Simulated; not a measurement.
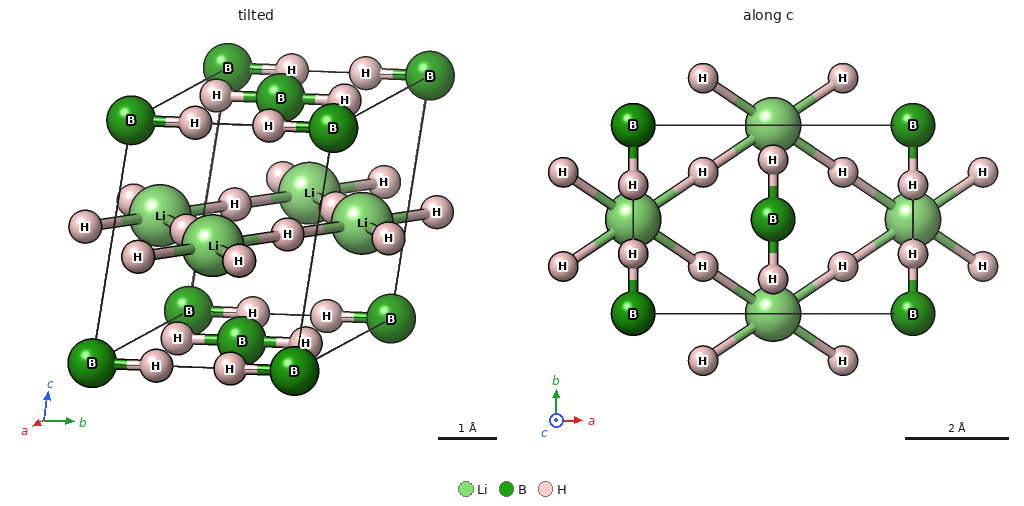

Structure drawing (ball-and-stick), viewed slightly off an axis and along the c axis. Atoms at the boundary of the conventional unit cell (the box) are drawn once for each face, edge or corner they touch. Some atoms of the next cells are drawn as well. Cell: a = 6.57 Å, b = 3.67 Å, c = 4.74 Å, α = 90.00°, β = 123.95°, γ = 90.00°.

Provenance: a random cell made by a generator, so it need not be a real form of the compound. Earlier steps of the study may have refined or changed the cell and positions. The program was used for an electronic-structure calculation on it.

Notes on the structure:

Answer. The compound is LiBH4. The structure has C2/m (No. 12) symmetry and a base-centred monoclinic lattice. The cell holds 12 atoms (2 Li, 2 B, 8 H), Z = 2. Each Li is bonded to four H at about 1.9 Å. The B atoms are each bonded to two H in a linear arrangement at about 1.2 Å. H takes two kinds of site: 4f with two Li in a linear arrangement at about 1.9 Å; 4g with one B at about 1.2 Å.

All computed values are from the program, DFT PBE, scalar-relativistic, plane waves, PAW. Settings: a kinetic-energy cutoff of 420 eV, k-points about 0.17 Å⁻¹ apart, Gaussian smearing of 0.1 eV, no spin polarisation.

What is the electronic character?

Answer. A metal: bands cross the Fermi level.

State the Bader charges by element.

Answer. Li +0.87 e; B +1.24 e; H -0.72 to -0.33 e.

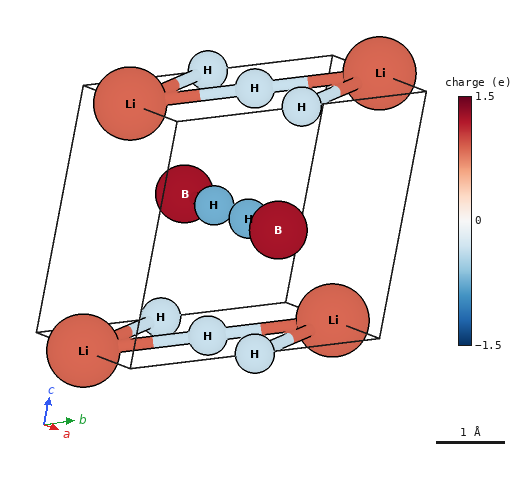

The atoms coloured by those charges. The run's cell of 6 atoms is drawn in a reduced setting, so axes and origin can differ from the first picture.

Is the structure in equilibrium?

Answer. Yes. The largest force is 0.01 eV/Å. The pressure is 0.0 GPa, close to zero.

The PBE single point behind this (6 atoms in its input) took 3 min of wall time on one thread of Intel Xeon at 2.5 GHz (Skylake/Cascade Lake), with a peak memory of 0.69 GiB. Command: `dft run input.yaml --threads 1 --pin off --max-ram 2560MiB --backend cpu --events-out ev --progress --plain --runs-dir out`. The host was shared, and the program was a development build.
